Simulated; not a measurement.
Single-point calculation, with input and output: LiF

The run: single-point calculation of LiF (2 atoms in the cell). Method and program: DFT, PBEsol, plane waves, PAW, no spin polarisation.

The structure was built on a prototype by a generator. Some settings of this run were made unusual or wrong on purpose. The geometry comes from this level: r2SCAN.

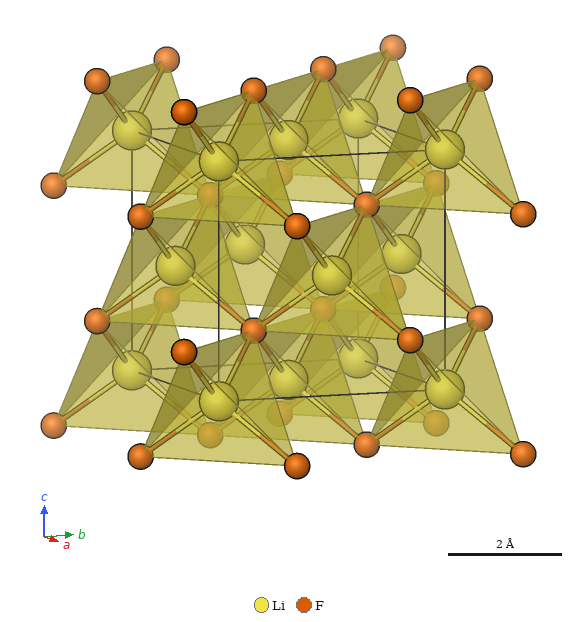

Figure 1. The structure (polyhedral view of the cell 4 times as large as that of the calculation, set on its symmetry axes, seen slightly off an axis; polyhedra are completed across the faces of the cell).

Input:
```yaml
crystal:
  lattice:
    - [0.0, 2.144610548, 2.144610548]
    - [2.144610548, 0.0, 2.144610548]
    - [2.144610548, 2.144610548, 0.0]
  atoms:
    - { symbol: Li, position: [0.0, 0.0, 0.0] }
    - { symbol: F, position: [0.25, 0.25, 0.25] }
kpoints:
  mp_grid: { grid: [8, 8, 8] }
hamiltonian:
  xc: pbesol
scf:
  occupations: { method: gaussian, width: 1.5 }
  n_extra_bands: 4
output:
  forces: true
  stress: true
  eigenvalues: true
```

Run on 4 threads of an x86-64 CPU, shared host.

Run as:
```bash
dft run input.yaml --threads 4 --pin off --max-ram 3686MiB --backend cpu --events-out ev --progress --plain --runs-dir out
```

Log:
```
scf.n_extra_bands = 4 over 5 filled bands (N_el = 10.0): the run solves 9 bands
Engine: dft, x86_64-unknown-linux-gnu
Pseudopotentials: kind: paw
Pseudopotential: Li, paw, valence charge 3, recommended cutoff 420 eV (normal), Li.paw
Pseudopotential: F, paw, valence charge 7, recommended cutoff 420 eV (normal), F.paw
Functional definition: PBEsol
  exchange = pbesol_x
  correlation = pbesol_c
Crystal: 2 atoms, lattice volume = 19.728 Å³
Basis set: ecut = 420 eV, 387 PW (Γ), exchange–correlation on 48×48×48 points (8 copies of the dense FFT grid, shifted against one another)
Bands: 9, of which v1, the nominal top of the filled ones, is band 5 counted from 1 (4 counted from 0)
Symmetry: 24 space group operations
Space group: F-43m (ITA 216), of the structure as read, at distance tolerance 2.7e-5 Å
k-points: 29 of 512 (time reversal used)
Non-local potential: Li, projectors of the file, l = 0: 3, l = 1: 2, l = 2: 1
Non-local potential: F, projectors of the file, l = 0: 2, l = 1: 2, l = 2: 1
PAW form: soft (Blöchl's): semilocal exchange-correlation on the pseudo side does not see the compensation charge
PAW frozen core: F, regenerated for the run's functional, and the local potential with it (the file was generated under x = pbe(κ = 0.804, μ = 0.2195149727645171), c = pbe(β = 0.06672455060314922))
PAW one-centre angular grid: Li, 110 points (default); XC on 64 Gauss nodes
PAW one-centre angular grid: F, 110 points (default); XC on 64 Gauss nodes
Initial density: superposition of atomic densities (neutral atoms: chi_scale 0, normalization atom), corrected by the library's trained network
Initial wavefunctions: pseudopotential atomic-orbital guess
Functional: x = pbesol(κ = 0.804, μ = 0.12345679012345678), c = pbesol(β = 0.046)
SCF iter   1: F=—  HF=-1006.497011 eV  |F-HF|=—  |Δ(HF+E_count)|=         —  Δρ=1.29e-2  dr2=2.02e-2  ethr=1.77e-3  ⟨swp⟩=4.7  Hψ=1604  notcnv=0
preconditioner: auto → none  [insulator: Δε(μ)=7.611 eV  Ē_g=21.552 eV  σ=1.500 eV  W_gap=1.00  n_scr=0 (ndim 8)  ℏωp=23.6 eV  f_vac=0.078  D(μ)=0.00/eV (n_scr^D=0)  ε∞_Penn≈2.2]
SCF iter   2: F=—  HF=-1006.491376 eV  |F-HF|=—  |Δ(HF+E_count)|=   5.63e-3  Δρ=5.47e-3  dr2=3.05e-3  ethr=2.02e-4  ⟨swp⟩=2.6  Hψ=604  notcnv=0
SCF iter   3: F=—  HF=-1006.490313 eV  |F-HF|=—  |Δ(HF+E_count)|=   1.06e-3  Δρ=6.52e-4  dr2=3.94e-5  ethr=3.05e-5  ⟨swp⟩=2.6  Hψ=372  notcnv=0
SCF iter   4: F=—  HF=-1006.490275 eV  |F-HF|=—  |Δ(HF+E_count)|=   3.77e-5  Δρ=6.16e-5  dr2=4.02e-7  ethr=3.94e-7  ⟨swp⟩=2.3  Hψ=377  notcnv=0
iter 5 did not close the SCF: its close was put off for the readings that it lacked (scf_convergence_deferred on its scf_iter line)
SCF iter   5: F=-1006.490310 eV  HF=-1006.490310 eV  |F-HF|=8.69e-9  |Δ(HF+E_count)|=   3.43e-5  Δρ=6.94e-6  dr2=8.19e-9  ethr=4.02e-9  ⟨swp⟩=2.1  Hψ=401  notcnv=0
SCF iter   6: F=-1006.490310 eV  HF=-1006.490310 eV  |F-HF|=6.28e-11  |Δ(HF+E_count)|=   1.16e-8  Δρ=7.76e-7  dr2=7.85e-11  ethr=8.19e-11  ⟨swp⟩=1.9  Hψ=786  notcnv=0
SCF 1 converged in 6 iterations: F = -1006.490310 eV  dr2 = 7.85e-11
  greatest PAW one-centre occupation: 1.000 electrons in one spin orbital (limit 2), on the Li atom at site 0 (counted from 0), in its partial waves of l = 0
```

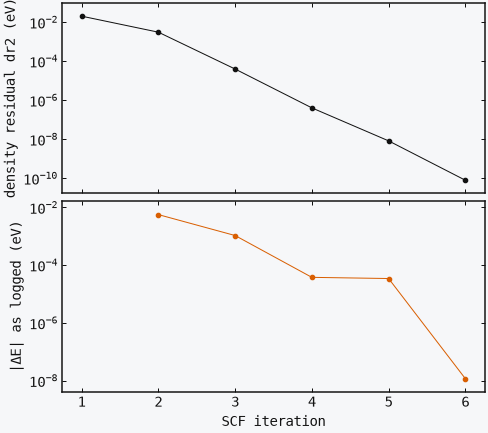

Figure 2. Convergence of the self-consistent field: density residual dr2 and size of the energy change against the SCF iteration. The residual falls at every step.

```
SCF converged after 6 iterations
Free energy (F): -1006.490310 eV
Harris-Foulkes:  -1006.490310 eV  (|F-HF|=6.28e-11)
Internal energy: -1006.490199 eV  (E = F + TS)
E sigma→0 (E₀):  -1006.490254 eV
Entropy (-TS):   -0.000110 eV (-0.055 meV/atom)
Fermi energy:    3.460667 eV
--- Per-component energies (eV) ---
  E_band       = -131.722302
  E_kinetic    = 229.948147
  E_local      = -733.251378  (includes V_loc(G=0)·N_el)
  E_nonlocal   = 40.960796
  E_hartree    = 262.381031
  E_xc         = -90.112252
  E_vxc        = -116.306243  (∫ρ·V_xc dr)
  E_paw        = -213.551303  (= ΣΔE_a)
  E_vpaw       = -77.837893  (= ΣTr[D̂ρ^β])
  E_aug_tail   = 0.001979  (compensation charges beyond the density's cutoff)
  E_ewald      = -502.909662
  E_core_change = 0.042443  (= ΣΔE_core)
  E_smearing   = -0.000110  (= −TS)
  E_closure    = 0.000000  (closes the sum)
  Σ components = -1006.490310   (vs F -1006.490310, Δ=0.00e0)
--- Forces (eV/Å), atoms counted from 1 ---
  atom   1  Li     0.00000000    -0.00000000     0.00000000
  atom   2  F      0.00000000    -0.00000000    -0.00000000
  max |Σ_I F_I| component: 1.57e-16 eV/Å
--- Stress (GPa, compression-positive) ---
        0.858703       0.000000      -0.000000
        0.000000       0.858703       0.000000
       -0.000000       0.000000       0.858703
  P = ⅓ Tr σ = 0.8587 GPa (8.587 kbar)
--- Band table (eV; the first three rows and the last of 29) ---
  k-point 0: bands = ["-40.5977", "-20.1563", "-0.9430", "-0.9430", "-0.9430", "6.8135", "18.4533", "18.4533", "18.4533"]
  k-point 1: bands = ["-40.5916", "-20.1309", "-1.2866", "-0.9830", "-0.9830", "7.2549", "18.0675", "18.5360", "18.5360"]
  k-point 2: bands = ["-40.5769", "-20.0679", "-2.0388", "-1.0778", "-1.0778", "8.4001", "16.7333", "18.5262", "18.5262"]
  k-point 28: bands = ["-40.5427", "-19.9165", "-2.4268", "-1.9338", "-1.7191", "10.9839", "14.4908", "15.7614", "19.2022"]
```

Outcome:

- outcome: converged
- space group (tolerance 0.01 Å): F-43m (216)
- electrons treated: 10
- free energy: −1006.4903 eV
- Fermi energy: 3.461 eV
- band gap: 7.76 eV
- pressure: 0.86 GPa
- largest force (length of the vector): under 0.001 eV/Å
- wall time: 2.4 s (CPU time 2.1 s)
- peak memory: 0.29 GiB

Diagnosis:

Some settings of this run were drawn to be unusual or wrong. It converged; results that depend on the unusual settings are not reference values.
